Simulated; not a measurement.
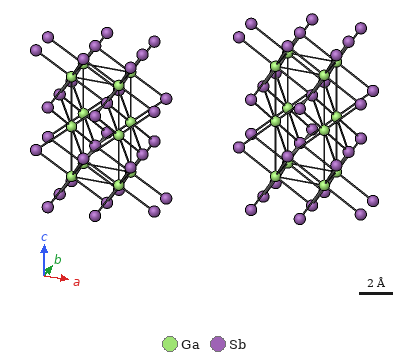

Two geometries of crystalline GaSb (built on the NiAs type), drawn at one scale. One is the start of a relaxation, the other its converged end. A ball-and-stick model of the cell of the calculation, seen slightly off an axis.

Computed with an electronic-structure code, DFT, PBE, plane waves, PAW. (plane-wave cutoff 420 eV; k-point mesh 12 × 12 × 4; occupations fermi dirac; smearing width 0.02 eV; no spin polarisation; cell and atoms relaxed; force threshold 0.005 eV/Å)

Which of the two is the end point?

The right one is the relaxed one. The atoms keep their places relative to the cell (all moves are under 0.005 Å). Cell: a = b 3.905 → 4.022 Å (+3.0 %), c 6.365 → 7.030 Å (+10.4 %). Volume +17.1 %. Near-neighbour distances that change, for instance: Ga–Sb 2.760 → 2.912 Å. Among the angles between lasting bonds that change: Ga–Sb–Ga 70.4° → 74.2°, Sb–Ga–Sb 90.1° → 87.3°, Ga–Sb–Ga 90.1° → 87.3°. The space group stays P6_3/mmc (No. 194). The energy falls by 134 meV per atom in 10 accepted moves (14 points after the start). All forces vanish by symmetry, so only the cell relaxes. Pressure: 12.94 GPa at the start and −0.02 GPa at the end. The line search rejected the trial steps at points 8, 9 of the run, counted from 0. At 2 points the geometry stayed and the basis and grid were re-selected for the new cell (energy shift of 1.3 meV per atom at most each time).

Time and hardware: the PBE relaxation behind this (4 atoms in its input) took 50 s of wall time on 2 threads of Arm Neoverse V2, with a peak memory of 0.47 GiB. Launch command: `dft run input.yaml --threads 2 --pin off --max-ram 2211MiB --backend cpu --events-out ev --progress --plain --runs-dir out`. The host was shared with other jobs. The program was a development build.
